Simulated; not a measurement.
## Single-point calculation of Mg87Zn21O108 (part 1 of 4)

The run: single-point calculation of Mg87Zn21O108 (P1, 216 atoms in the cell). Method and program: DFT, HSE06 with spin-orbit coupling, PAW, plane waves (unnamed code).

The structure was built on a prototype by a generator; it need not be a known phase.

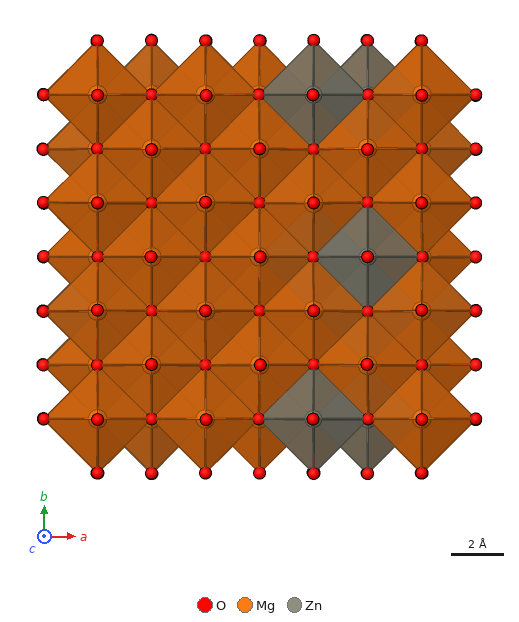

*The structure as given in the input (polyhedral view of the cell of the calculation, along the c axis; polyhedra are completed across the faces of the cell).*

**Summary**

| quantity | value |
| --- | --- |
| outcome | converged |
| space group (tolerance 0.01 Å) | P1 (1) |
| electrons treated | 1770 |
| free energy | −298614.7066 eV |
| Fermi energy | 10.094 eV |
| largest force (length of the vector) | 0.076 eV/Å |
| hardware | 1 × NVIDIA GB300 Max-Q, 32 threads of Arm Neoverse-V2, 180 GiB of memory available, shared host |
| wall time | 27 min (CPU time 3.3 h) |
| peak memory | 45 GiB |

**Notes**

The k-point mesh may be coarse for a cell of this size, so the results may not be converged.

**Input file**
```yaml
crystal:
  lattice:
    - [12.673364, 0.000000, 0.000000]
    - [0.000000, 12.673364, 0.000000]
    - [0.000000, 0.000000, 12.673364]
  atoms:
    - { symbol: O, position: [0.166833, 0.000175, 0.998145] }
    - { symbol: O, position: [0.166726, 0.000009, 0.333468] }
    - { symbol: O, position: [0.166755, 0.997701, 0.668536] }
    - { symbol: O, position: [0.166902, 0.333215, 0.000583] }
    - { symbol: O, position: [0.166724, 0.333463, 0.332938] }
    - { symbol: O, position: [0.166819, 0.334949, 0.667126] }
    - { symbol: O, position: [0.166748, 0.666230, 0.999927] }
    - { symbol: O, position: [0.166459, 0.666082, 0.333394] }
    - { symbol: O, position: [0.166410, 0.666760, 0.666957] }
    - { symbol: O, position: [0.497661, 0.000176, 0.000032] }
    - { symbol: O, position: [0.500020, 0.001995, 0.333549] }
    - { symbol: O, position: [0.499934, 0.999905, 0.666732] }
    - { symbol: O, position: [0.499611, 0.333444, 0.000367] }
    - { symbol: O, position: [0.499987, 0.333184, 0.333001] }
    - { symbol: O, position: [0.501875, 0.333326, 0.666968] }
    - { symbol: O, position: [0.499729, 0.666195, 0.000046] }
    - { symbol: O, position: [0.500005, 0.664566, 0.333186] }
    - { symbol: O, position: [0.498082, 0.666596, 0.666956] }
    - { symbol: O, position: [0.834776, 0.000039, 0.000527] }
    - { symbol: O, position: [0.833389, 0.999860, 0.335568] }
    - { symbol: O, position: [0.833246, 0.001383, 0.664697] }
    - { symbol: O, position: [0.833439, 0.331752, 0.002313] }
    - { symbol: O, position: [0.833226, 0.333128, 0.333373] }
    - { symbol: O, position: [0.831390, 0.333346, 0.664828] }
    - { symbol: O, position: [0.833230, 0.668163, 0.000301] }
    - { symbol: O, position: [0.833307, 0.666664, 0.333673] }
    - { symbol: O, position: [0.834735, 0.664966, 0.666593] }
    - { symbol: O, position: [0.999697, 0.166394, 0.998224] }
    - { symbol: O, position: [0.998151, 0.166403, 0.334993] }
    - { symbol: O, position: [0.997856, 0.164827, 0.667072] }
    - { symbol: O, position: [0.001698, 0.499906, 0.999942] }
    - { symbol: O, position: [0.997900, 0.499930, 0.333729] }
    - { symbol: O, position: [0.999708, 0.501686, 0.666951] }
    - { symbol: O, position: [0.999925, 0.833636, 0.000198] }
    - { symbol: O, position: [0.998341, 0.833402, 0.331310] }
    - { symbol: O, position: [0.001522, 0.833260, 0.668806] }
    - { symbol: O, position: [0.333271, 0.166373, 0.998340] }
    - { symbol: O, position: [0.335085, 0.166427, 0.335160] }
    - { symbol: O, position: [0.335278, 0.164588, 0.666728] }
    - { symbol: O, position: [0.333189, 0.500062, 0.998032] }
    - { symbol: O, position: [0.335027, 0.499930, 0.335307] }
    - { symbol: O, position: [0.333249, 0.502125, 0.666702] }
    - { symbol: O, position: [0.333093, 0.833386, 0.999989] }
    - { symbol: O, position: [0.333391, 0.833429, 0.333335] }
    - { symbol: O, position: [0.333218, 0.833273, 0.666781] }
    - { symbol: O, position: [0.666866, 0.168183, 0.999971] }
    - { symbol: O, position: [0.666839, 0.166506, 0.333500] }
    - { symbol: O, position: [0.666868, 0.166536, 0.666976] }
    - { symbol: O, position: [0.665031, 0.499822, 0.001785] }
    - { symbol: O, position: [0.666672, 0.499751, 0.333680] }
    - { symbol: O, position: [0.666531, 0.498134, 0.665047] }
    - { symbol: O, position: [0.666605, 0.831851, 0.000185] }
    - { symbol: O, position: [0.668387, 0.833425, 0.333160] }
    - { symbol: O, position: [0.664878, 0.835083, 0.666975] }
    - { symbol: O, position: [0.000256, 0.998327, 0.166918] }
    - { symbol: O, position: [0.998679, 0.001371, 0.500267] }
    - { symbol: O, position: [0.002056, 0.999811, 0.833161] }
    - { symbol: O, position: [0.999893, 0.335635, 0.166959] }
    - { symbol: O, position: [0.000300, 0.333242, 0.497934] }
    - { symbol: O, position: [0.001769, 0.333259, 0.835273] }
    - { symbol: O, position: [0.999915, 0.666299, 0.166753] }
    - { symbol: O, position: [0.000057, 0.664772, 0.499972] }
    - { symbol: O, position: [0.999751, 0.666663, 0.833683] }
    - { symbol: O, position: [0.335060, 0.997921, 0.167099] }
    - { symbol: O, position: [0.335161, 0.999762, 0.500017] }
    - { symbol: O, position: [0.333058, 0.999857, 0.833059] }
    - { symbol: O, position: [0.333403, 0.333492, 0.166987] }
    - { symbol: O, position: [0.333172, 0.333270, 0.498154] }
    - { symbol: O, position: [0.333195, 0.333094, 0.835121] }
    - { symbol: O, position: [0.333328, 0.668505, 0.167090] }
    - { symbol: O, position: [0.333140, 0.666735, 0.499712] }
    - { symbol: O, position: [0.333024, 0.666869, 0.833328] }
    - { symbol: O, position: [0.664689, 0.999677, 0.168877] }
    - { symbol: O, position: [0.666429, 0.999810, 0.500082] }
    - { symbol: O, position: [0.664776, 0.999866, 0.831534] }
    - { symbol: O, position: [0.666814, 0.333585, 0.166869] }
    - { symbol: O, position: [0.666469, 0.333133, 0.499758] }
    - { symbol: O, position: [0.664805, 0.331593, 0.833795] }
    - { symbol: O, position: [0.666664, 0.666449, 0.166896] }
    - { symbol: O, position: [0.666343, 0.666702, 0.498018] }
    - { symbol: O, position: [0.666598, 0.668252, 0.835144] }
    - { symbol: O, position: [0.166682, 0.168057, 0.165292] }
    - { symbol: O, position: [0.166692, 0.168547, 0.501125] }
    - { symbol: O, position: [0.166783, 0.166845, 0.834982] }
    - { symbol: O, position: [0.165057, 0.500149, 0.164899] }
    - { symbol: O, position: [0.166589, 0.499665, 0.502705] }
    - { symbol: O, position: [0.166689, 0.499789, 0.833112] }
    - { symbol: O, position: [0.166670, 0.830954, 0.164476] }
    - { symbol: O, position: [0.168105, 0.831315, 0.501731] }
    - { symbol: O, position: [0.166724, 0.832988, 0.833710] }
    - { symbol: O, position: [0.502328, 0.166613, 0.166446] }
    - { symbol: O, position: [0.500241, 0.166972, 0.500468] }
    - { symbol: O, position: [0.499925, 0.166569, 0.833407] }
    - { symbol: O, position: [0.501931, 0.499986, 0.166766] }
    - { symbol: O, position: [0.499953, 0.499748, 0.500492] }
    - { symbol: O, position: [0.497745, 0.499882, 0.833055] }
    - { symbol: O, position: [0.500212, 0.833172, 0.164524] }
    - { symbol: O, position: [0.500109, 0.833013, 0.502135] }
    - { symbol: O, position: [0.499887, 0.833311, 0.833595] }
    - { symbol: O, position: [0.831271, 0.168187, 0.166954] }
    - { symbol: O, position: [0.833150, 0.166878, 0.500276] }
    - { symbol: O, position: [0.833161, 0.166522, 0.833332] }
    - { symbol: O, position: [0.833153, 0.500207, 0.169229] }
    - { symbol: O, position: [0.833091, 0.499725, 0.500317] }
    - { symbol: O, position: [0.834636, 0.501172, 0.831651] }
    - { symbol: O, position: [0.833040, 0.831219, 0.166719] }
    - { symbol: O, position: [0.831319, 0.832975, 0.498497] }
    - { symbol: O, position: [0.833037, 0.831743, 0.835349] }
    - { symbol: Mg, position: [0.000553, 0.000461, 0.000589] }
    - { symbol: Mg, position: [0.001131, 0.000214, 0.333287] }
    - { symbol: Mg, position: [0.999972, 0.998591, 0.666491] }
    - { symbol: Mg, position: [0.999648, 0.333223, 0.001037] }
    - { symbol: Mg, position: [0.000406, 0.332936, 0.332246] }
    - { symbol: Mg, position: [0.999645, 0.666268, 0.999879] }
    - { symbol: Mg, position: [0.000018, 0.666557, 0.333798] }
    - { symbol: Mg, position: [0.000233, 0.667773, 0.666722] }
    - { symbol: Mg, position: [0.332383, 0.000189, 0.000267] }
    - { symbol: Mg, position: [0.332582, 0.000100, 0.333621] }
    - { symbol: Mg, position: [0.333141, 0.999136, 0.666277] }
    - { symbol: Mg, position: [0.333164, 0.333058, 0.001498] }
    - { symbol: Mg, position: [0.332843, 0.333202, 0.332181] }
    - { symbol: Mg, position: [0.333256, 0.666589, 0.999992] }
    - { symbol: Mg, position: [0.333262, 0.666500, 0.333497] }
    - { symbol: Mg, position: [0.332484, 0.667556, 0.666638] }
    - { symbol: Mg, position: [0.666397, 0.999772, 0.334277] }
    - { symbol: Mg, position: [0.666830, 0.000374, 0.666137] }
    - { symbol: Mg, position: [0.667202, 0.334558, 0.999778] }
    - { symbol: Mg, position: [0.666680, 0.333016, 0.333332] }
    - { symbol: Mg, position: [0.666712, 0.332759, 0.667345] }
    - { symbol: Mg, position: [0.666832, 0.665344, 0.000701] }
    - { symbol: Mg, position: [0.666464, 0.666911, 0.332599] }
    - { symbol: Mg, position: [0.166589, 0.166840, 0.000812] }
    - { symbol: Mg, position: [0.167624, 0.499720, 0.999425] }
    - { symbol: Mg, position: [0.166290, 0.500303, 0.667682] }
    - { symbol: Mg, position: [0.166746, 0.833006, 0.999405] }
    - { symbol: Mg, position: [0.167148, 0.832470, 0.667248] }
    - { symbol: Mg, position: [0.499984, 0.166536, 0.000000] }
    - { symbol: Mg, position: [0.500558, 0.167390, 0.333488] }
    - { symbol: Mg, position: [0.500757, 0.166489, 0.666837] }
    - { symbol: Mg, position: [0.498830, 0.499893, 0.000087] }
    - { symbol: Mg, position: [0.500384, 0.499018, 0.333303] }
    - { symbol: Mg, position: [0.500267, 0.500198, 0.666930] }
    - { symbol: Mg, position: [0.500034, 0.833387, 0.999250] }
    - { symbol: Mg, position: [0.499414, 0.833156, 0.667806] }
    - { symbol: Mg, position: [0.833237, 0.165129, 0.000060] }
    - { symbol: Mg, position: [0.832874, 0.166244, 0.333446] }
    - { symbol: Mg, position: [0.832700, 0.167632, 0.667097] }
    - { symbol: Mg, position: [0.832669, 0.500141, 0.334880] }
    - { symbol: Mg, position: [0.832903, 0.499029, 0.666246] }
    - { symbol: Mg, position: [0.832786, 0.834881, 0.001225] }
    - { symbol: Mg, position: [0.833558, 0.833249, 0.332651] }
    - { symbol: Mg, position: [0.167358, 0.000089, 0.833051] }
    - { symbol: Mg, position: [0.166906, 0.334134, 0.166986] }
    - { symbol: Mg, position: [0.166864, 0.333773, 0.500726] }
    - { symbol: Mg, position: [0.167461, 0.332833, 0.832963] }
    - { symbol: Mg, position: [0.166763, 0.665353, 0.166901] }
    - { symbol: Mg, position: [0.166377, 0.665879, 0.499654] }
    - { symbol: Mg, position: [0.166410, 0.666696, 0.833735] }
    - { symbol: Mg, position: [0.500071, 0.999689, 0.166874] }
    - { symbol: Mg, position: [0.500527, 0.999958, 0.499973] }
    - { symbol: Mg, position: [0.498991, 0.000152, 0.833451] }
    - { symbol: Mg, position: [0.499986, 0.333516, 0.166509] }
    - { symbol: Mg, position: [0.499740, 0.333206, 0.500228] }
    - { symbol: Mg, position: [0.499053, 0.333329, 0.833617] }
    - { symbol: Mg, position: [0.499904, 0.666583, 0.166865] }
    - { symbol: Mg, position: [0.499927, 0.666567, 0.499993] }
    - { symbol: Mg, position: [0.500270, 0.666267, 0.833308] }
    - { symbol: Mg, position: [0.833032, 0.999515, 0.500275] }
    - { symbol: Mg, position: [0.833270, 0.334183, 0.167584] }
    - { symbol: Mg, position: [0.833353, 0.332943, 0.499067] }
    - { symbol: Mg, position: [0.833271, 0.665702, 0.166768] }
    - { symbol: Mg, position: [0.833197, 0.667072, 0.500507] }
    - { symbol: Mg, position: [0.832636, 0.666315, 0.833289] }
    - { symbol: Mg, position: [0.000749, 0.167344, 0.501299] }
    - { symbol: Mg, position: [0.999541, 0.166822, 0.832257] }
    - { symbol: Mg, position: [0.999225, 0.500913, 0.166964] }
    - { symbol: Mg, position: [0.000076, 0.498835, 0.500284] }
    - { symbol: Mg, position: [0.000202, 0.499437, 0.833417] }
    - { symbol: Mg, position: [0.000398, 0.832771, 0.165870] }
    - { symbol: Mg, position: [0.999432, 0.833506, 0.834420] }
    - { symbol: Mg, position: [0.332572, 0.166617, 0.501155] }
    - { symbol: Mg, position: [0.333259, 0.166786, 0.832193] }
    - { symbol: Mg, position: [0.333163, 0.499751, 0.500943] }
    - { symbol: Mg, position: [0.332522, 0.499928, 0.832139] }
    - { symbol: Mg, position: [0.333063, 0.833250, 0.167174] }
    - { symbol: Mg, position: [0.333842, 0.833407, 0.499154] }
    - { symbol: Mg, position: [0.333171, 0.833124, 0.833754] }
    - { symbol: Mg, position: [0.666946, 0.166366, 0.166339] }
    - { symbol: Mg, position: [0.666758, 0.166961, 0.500059] }
    - { symbol: Mg, position: [0.667091, 0.165468, 0.834043] }
    - { symbol: Mg, position: [0.667460, 0.499751, 0.167519] }
    - { symbol: Mg, position: [0.666370, 0.499961, 0.499670] }
    - { symbol: Mg, position: [0.666454, 0.833552, 0.166450] }
    - { symbol: Mg, position: [0.665726, 0.832724, 0.500493] }
    - { symbol: Mg, position: [0.667068, 0.834363, 0.833364] }
    - { symbol: Zn, position: [0.998899, 0.333702, 0.666923] }
    - { symbol: Zn, position: [0.334601, 0.333476, 0.666511] }
    - { symbol: Zn, position: [0.666129, 0.999933, 0.999996] }
    - { symbol: Zn, position: [0.666333, 0.666585, 0.666662] }
    - { symbol: Zn, position: [0.166696, 0.166603, 0.332361] }
    - { symbol: Zn, position: [0.166524, 0.166842, 0.668187] }
    - { symbol: Zn, position: [0.166407, 0.499726, 0.333735] }
    - { symbol: Zn, position: [0.165588, 0.833136, 0.333194] }
    - { symbol: Zn, position: [0.501009, 0.833379, 0.333120] }
    - { symbol: Zn, position: [0.833708, 0.500138, 0.000264] }
    - { symbol: Zn, position: [0.832926, 0.832935, 0.666565] }
    - { symbol: Zn, position: [0.167504, 0.999581, 0.165514] }
    - { symbol: Zn, position: [0.166727, 0.999878, 0.501574] }
    - { symbol: Zn, position: [0.832269, 0.999591, 0.168526] }
    - { symbol: Zn, position: [0.833870, 0.998928, 0.832055] }
    - { symbol: Zn, position: [0.833175, 0.334096, 0.834219] }
    - { symbol: Zn, position: [0.998556, 0.166518, 0.166709] }
    - { symbol: Zn, position: [0.999989, 0.833177, 0.499963] }
    - { symbol: Zn, position: [0.334892, 0.165518, 0.166788] }
    - { symbol: Zn, position: [0.333634, 0.501306, 0.166988] }
    - { symbol: Zn, position: [0.666033, 0.499807, 0.833293] }
kpoints:
  mp_grid: { grid: [1, 1, 1] }
hamiltonian:
  xc: hse06
magnetization:
  noncollinear: true
  spin_orbit: true
scf:
  occupations: { method: fermi_dirac, width: 0.01 }
output:
  forces: true
  eigenvalues: true
  populations: true
  eigenstates: { kpoints: [[0, 0, 0]], e_range: [-6.0, 6.0], localisation: true }
```

Launched with:
```bash
dft run in.yaml --threads 32 --pin off --max-ram 171000MiB --runs-dir r --events-out ev --progress --plain --backend cuda --devices 0,
```

**The program's output**
```
Pseudopotentials: kind: paw_fr
Functional definition: HSE06
  parameter a = 0.25
  parameter omega = 0.11/bohr
  exchange = pbe_x - a*pbe_x_sr(omega) + a*exact_x_sr(omega)
  correlation = pbe_c
non-collinear run that drives no moment, with spin-orbit: no starting moment large enough to seed its density (crystal.atoms[].spin), no starting occupations that ask for one, no magnetisation constraint and no magnetic field, so the semilocal B_xc is pinned to zero
Crystal: 216 atoms, lattice volume = 2035.522 Å³
Basis set: ecut = 420 eV, 39607 PW (Γ), exchange–correlation on 180×180×180 points (8 copies of the dense FFT grid, shifted against one another)
Bands: 2202, of which v1, the nominal top of the filled ones, is band 1770 counted from 1 (1769 counted from 0)
Symmetry: 1 space group operations + 1 with time reversal
Magnetic group: BNS 1.2 (UNI 2), of the structure as read, at distance tolerance 1.3e-4 Å
k-points: 1
Projection manifold: j_resolved (fully-relativistic pseudo-atomic orbitals)
Non-local potential: O, projectors of the file, l = 0: 2, l = 1: 4, l = 2: 2
Non-local potential: Mg, projectors of the file, l = 0: 3, l = 1: 4, l = 2: 2
Non-local potential: Zn, projectors of the file, l = 0: 2, l = 1: 4, l = 2: 6, l = 3: 2
PAW form: soft (Blöchl's): semilocal exchange-correlation on the pseudo side does not see the compensation charge
PAW frozen core: O, regenerated for the run's functional, and the local potential with it (the file was generated under x = pbe(κ = 0.804, μ = 0.2195149727645171), c = pbe(β = 0.06672455060314922))
PAW frozen core: Mg, regenerated for the run's functional, and the local potential with it (the file was generated under x = pbe(κ = 0.804, μ = 0.2195149727645171), c = pbe(β = 0.06672455060314922))
PAW frozen core: Zn, regenerated for the run's functional, and the local potential with it (the file was generated under x = pbe(κ = 0.804, μ = 0.2195149727645171), c = pbe(β = 0.06672455060314922))
PAW one-centre angular grid: O, 110 points (default); XC on 64 Gauss nodes
PAW one-centre angular grid: Mg, 110 points (default); XC on 160 Gauss nodes
PAW one-centre angular grid: Zn, 590 points (default); XC on 197 of its mesh's 2673 points in the sphere
Initial density: superposition of atomic densities (chi_scale 0.1, normalization cell, long waves kept (reshape's long-wave potential 0.03 eV rms))
Initial wavefunctions: pseudopotential atomic-orbital guess
Functional: x = pbe(κ = 0.804, μ = 0.2195149727645171), c = pbe(β = 0.06672455060314922), warm-up for x = pbe(κ = 0.804, μ = 0.2195149727645171) + 0.25 (exact − pbe) at short range (hse, ω = 0.20786987370883472 Å⁻¹), c = pbe(β = 0.06672455060314922); HSE06 as pw.x's `hse` composes it (authors' and Libxc's form: `xc: wpbeh`)
```
